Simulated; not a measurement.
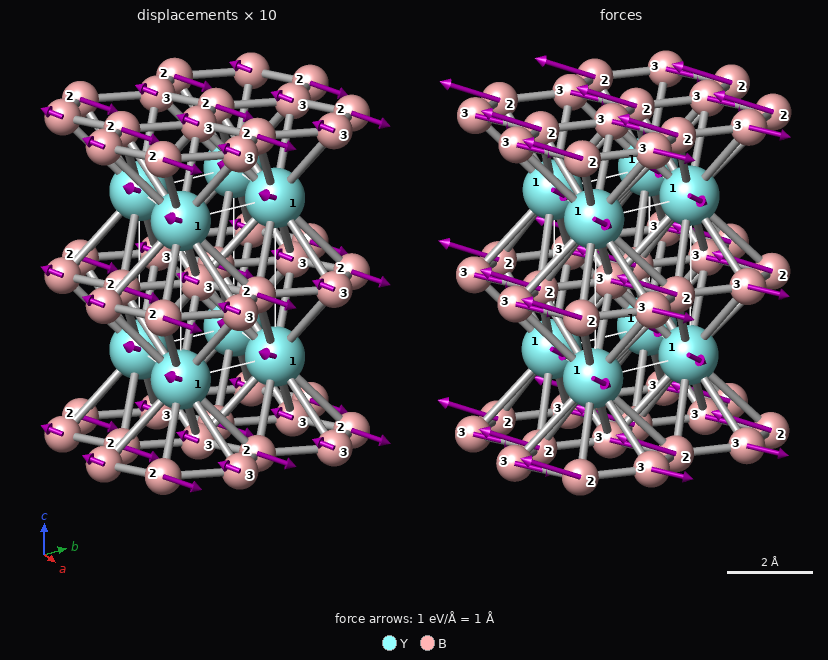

Left: a crystal of YB2 (built on the AlB2 type), with purple arrows for the displacements applied to it (without the part that the change of the cell carries along). Right: the displaced structure with the computed forces. Besides, the cell is strained by +1.3 % roughly along [2 3 2], −1.9 % along [3 −1 0], none along the third axis (volume −0.6 %). A ball-and-stick model of the cell of the calculation, seen slightly off an axis.

The calculation used DFT PBE, scalar-relativistic, plane waves, PAW. Set-up: plane-wave cutoff 420 eV; k-point mesh 12 × 12 × 10; occupations gaussian; smearing width 0.05 eV; no spin polarisation.

**How do the forces relate to the distortion?**

Atoms are displaced by up to 0.10 Å (root mean square over those that move 0.08 Å) relative to the cell: B2 0.10 Å along [2 3 −1], Y1 0.06 Å along [0 −3 1]. No relaxation follows. Some distances before and after: B–Y 2.710 → 2.599 to 2.847 Å, B–B 1.903 → 1.785 to 2.012 Å. The space group (tolerance 0.01 Å) goes from P6/mmm (No. 191) to P1 (No. 1). It costs 50.7 meV per atom. Pressure: 0.0 GPa before, 2.2 GPa after. The principal stresses (compression positive) are 9.0 GPa along a, 2.7 GPa roughly along [0 1 −2], −5.0 GPa roughly along [2 3 1]. The largest force is 1.6 eV/Å, on B2, roughly along [−2 −3 1]. The forces point straight back along the displacements (cosine −0.97). It is metallic before and after.

Wall-clock times with 3 atoms in the input: PBE cell relaxation, 14 s; PBE single point, 17 s. They ran on 2 threads of Arm Neoverse V1. Launch command: `dft run input.yaml --threads 2 --pin off --max-ram 2662MiB --backend cpu --events-out ev --progress --plain --runs-dir out`. The times give a sense of scale, and aren't a controlled comparison. The hosts were shared with other jobs. The program was a development build.
